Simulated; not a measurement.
Structure (in its standard cell), coordinates from a relaxation at fixed volume with DFT PBE, scalar-relativistic, plane waves, PAW; the starting structure was generated, so it need not be a known form of this composition:

```cif
data_structure
_symmetry_space_group_name_H-M 'P6_3/mmc'
_symmetry_Int_Tables_number 194
_cell_length_a 3.1559
_cell_length_b 3.1559
_cell_length_c 6.4097
_cell_angle_alpha 90.000
_cell_angle_beta 90.000
_cell_angle_gamma 120.000
_cell_volume 55.29
loop_
_atom_site_label
_atom_site_type_symbol
_atom_site_symmetry_multiplicity
_atom_site_Wyckoff_symbol
_atom_site_fract_x
_atom_site_fract_y
_atom_site_fract_z
_atom_site_occupancy
W1 W 2 a 0.00000 0.00000 0.00000 1
P1 P 2 c 0.33333 0.66667 0.25000 1
```

What does the kinematic electron diffraction pattern along [211] look like at 200 kV (B = 0.5 Å²)?

Answer. The spots form a centred rectangular net with both shortest vectors at d = 2.51 Å, 74.4° apart. They are 0 1 -1 and -1 1 1. The pattern has symmetry 2mm. A glide plane extinguishes reflections such as 1 1 -3, 2 -1 -3; reflections such as 0 3 -3, 3 -3 -3 are allowed by the space group but vanish because the atoms sit on special positions.

Strongest reflections with d > 0.80 Å, one of each family (|F|² from tabulated Gaussian fits of the electron scattering factors, times a small damping for the curvature of the Ewald sphere):

| hkl | d (Å) | I (strongest = 100) |
| --- | --- | --- |
| 1 0 -2 | 2.080 | 100 |
| 1 -2 0 | 1.578 | 74 |
| 2 -2 -2 | 1.257 | 33 |
| 1 -1 -1 | 2.514 | 12 |
| 2 0 -4 | 1.040 | 11 |
| 3 -2 -4 | 0.868 | 7 |

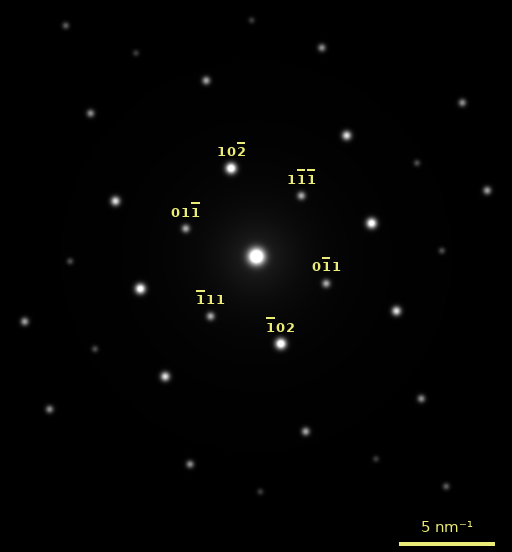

Calculated pattern, seen from the source side with [211] pointing towards the source.

The PBE fixed-volume relaxation behind this (4 atoms in its input) took 17 s of wall time on 2 threads (processor not recorded). The program was a development build.
